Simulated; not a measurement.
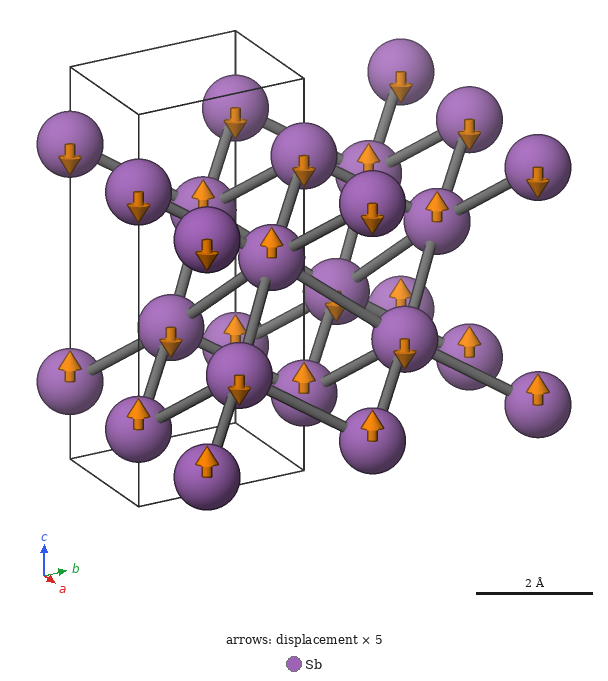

A relaxation of solid Sb (a generated structure, set up in P-3m1) (coarse preliminary run). The starting structure is drawn; orange arrows show the displacements (the part carried along by the change of the cell is left out), 5 times their true length.

The picture is a ball-and-stick view of the cell of the calculation, repeated 2 × 2 × 1 with one cell outlined, seen slightly off an axis.

Computed with DFT PBE, scalar-relativistic, plane waves, PAW.

The input:
```yaml
crystal:
  lattice:
    - [4.16443072, 0.0, 0.0]
    - [-2.08221536, 3.6065028, 0.0]
    - [0.0, 0.0, 6.93886797]
  atoms:
    - { symbol: Sb, position: [0.0, 0.0, 0.8025568] }
    - { symbol: Sb, position: [0.0, 0.0, 0.1974432] }
    - { symbol: Sb, position: [0.33333333, 0.66666667, 0.61460589] }
    - { symbol: Sb, position: [0.66666667, 0.33333333, 0.38539411] }
basis:
  ecutwfc: 420
kpoints:
  mp_grid: { grid: [6, 6, 4] }
hamiltonian:
  xc: pbe
scf:
  occupations: { method: gaussian, width: 0.1 }
  lower_state_search: "off"
output:
  forces: true
  stress: true
  eigenvalues: true
relax:
  adjacent_minimum: "off"
  f_tol: 0.04
  max_steps: 70
  cell: { stress_tol: 0.4 }
```

Command:
```bash
dft run input.yaml --threads 1 --pin off --max-ram 2560MiB --backend cpu --events-out ev --progress --plain --runs-dir out
```

What did the optimiser do to the structure, and how much energy did it gain?

The largest moves relative to the cell, 0.11 Å, are those of Sb1 and Sb2. Sb1 goes along −c. The volume changes by +44.1 %, with a = b 4.164 → 4.286 Å (+2.9 %), c 6.939 → 9.436 Å (+36.0 %). Near-neighbour distances that change, for instance: Sb1–Sb2 2.740 → 3.952 Å, Sb3–Sb4 2.883 → 3.435 Å, Sb1–Sb3 2.735 → 2.921 Å. Bonds break: Sb1–Sb2 (2.74 → 3.95 Å). Among the angles between lasting bonds that change: Sb4–Sb3–Sb4 92.5° → 77.2°, Sb1–Sb3–Sb4 84.1° → 93.6°, Sb1–Sb3–Sb4 175.0° → 168.2°. The space group stays P-3m1 (No. 164). Over 12 accepted moves (15 points after the start) the energy falls by 672 meV per atom. Largest force component: 1.3 eV/Å at the start, 0.0031 eV/Å at the end. Pressure: 25.49 GPa at the start and 0.05 GPa at the end. The line search rejected the trial step at point 12 of the run, counted from 0. At 2 points the geometry stayed and the basis and grid were re-selected for the new cell (energy shift of 26.1 meV per atom at most each time). Cost: 110 s on 1 thread of Arm Neoverse V1, on a shared host, peak memory 0.42 GiB.
